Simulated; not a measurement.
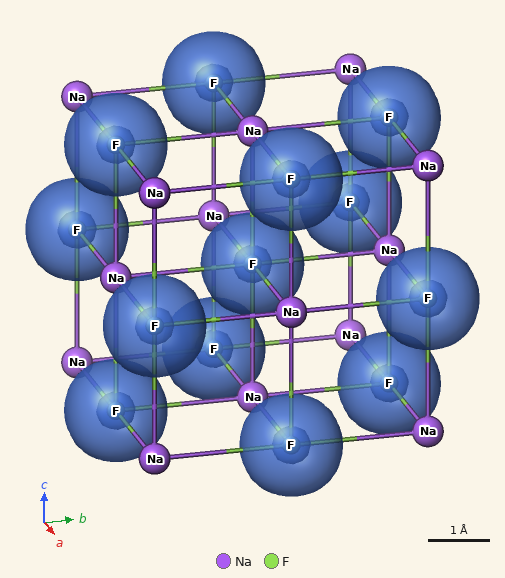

Figure 1: NaF. Isosurface of the electron localisation function at 0.7 (blue), seen at an oblique angle. Only the valence region is drawn (cores and ρ < 0.01 e/Å³ removed). Sticks mark near contacts.

Space group Fm-3m; a structure generated by program, which may or may not match a known phase.

Method: DFT PBE, scalar-relativistic, plane waves, PAW.

Core electrons are frozen (PAW), and the valence fields are smoothed inside the atomic spheres.

```
Na F
1.0
     4.70055    0.00000    0.00000
     0.00000    4.70055    0.00000
     0.00000    0.00000    4.70055
Na F
4 4
Direct
  0.00000 0.00000 0.00000
  0.50000 0.50000 0.00000
  0.50000 0.00000 0.50000
  0.00000 0.50000 0.50000
  0.50000 0.00000 0.00000
  0.00000 0.50000 0.00000
  0.00000 0.00000 0.50000
  0.50000 0.50000 0.50000
```

Identify the bonds, lone pairs and shells in this picture.

At this value the surface marks out four regions wrapped around F (the valence shell of each), counted in one cell of 8 atoms. Regions shared between cells count once. Profiles from the grid: Na–F (2.35 Å): the ELF is about 0.05 at the midpoint: a largely ionic contact.

What Bader charges does the calculation give?

Electrons move from Na towards F. Bader charges: Na +0.88 and F −0.88 e.

Metal or insulator at this level of theory?

It is gapped, with a Kohn–Sham gap of 6.1 eV at the computed k-points (the band edges may lie off the mesh, which would make the gap smaller).

The PBE single point behind this (2 atoms in its input) took 12 s of wall time on one thread of AMD EPYC 7R43 (Zen 3), with a peak memory of 0.34 GiB. Launch command: `dft run input.yaml --threads 1 --pin off --max-ram 2048MiB --backend cpu --events-out ev --progress --plain --runs-dir out`. The host was shared, so the time is rough. The program was a development build.
